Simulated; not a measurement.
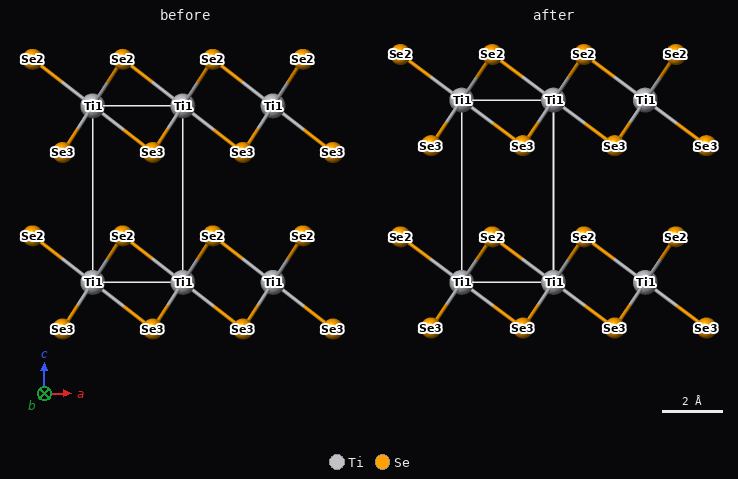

The structure of a crystal of TiSe2 (built on the 1T (CdI2) bulk type) before (left) and after (right) a relaxation, at one scale.

A ball-and-stick model of the cell of the calculation, repeated 2 × 1 × 1 with one cell outlined, seen along the b axis.

Level of theory: DFT, r2SCAN+rVV10, plane waves, PAW.

Input file:
```yaml
crystal:
  lattice:
    - [3.4770151364, 0.0, 0.0]
    - [-1.7385075682, 3.0111834374, 0.0]
    - [0.0, 0.0, 5.8963749384]
  atoms:
    - { symbol: Ti, position: [0.0, 0.0, 0.0] }
    - { symbol: Se, position: [0.3333333333, 0.6666666667, 0.2640294769] }
    - { symbol: Se, position: [0.6666666667, 0.3333333333, 0.7359705231] }
kpoints:
  mp_grid: { grid: [12, 12, 4] }
hamiltonian:
  xc: r2scan
  dispersion: rvv10
scf:
  occupations: { method: fermi_dirac, width: 0.02 }
relax:
  f_tol: 0.005
  cell: {}
```

Run as
```bash
dft run input.yaml --threads 2 --pin off --max-ram 2211MiB --backend cpu --events-out ev --progress --plain --runs-dir out
```

> Describe what moved and what it gained.

The energy falls by 14.2 meV per atom in 4 accepted moves (6 points after the start). The largest force component goes from 0.27 to 0.0012 eV/Å. Pressure: 2.05 GPa at the start and 0.03 GPa at the end. The line search rejected the trial step at point 1 of the run, counted from 0. At 1 point the geometry stayed and the basis and grid were re-selected for the new cell (energy shift of 0.3 meV per atom at most each time). The largest moves relative to the cell, 0.086 Å, are those of Se2 and Se3. Se3 goes along +c. Ti stays in place. The volume changes by +7.1 %, with a = b 3.477 → 3.541 Å (+1.8 %), c 5.896 → 6.091 Å (+3.3 %). Some distances before and after: Ti1–Se2 2.540 → 2.549 Å. The space group stays P-3m1 (No. 164).

The r2SCAN+rVV10 relaxation behind this (3 atoms in its input) took 62 s on 2 threads of Arm Neoverse V1, with a peak memory of 0.66 GiB. The host was shared with other jobs. The program was a development build.
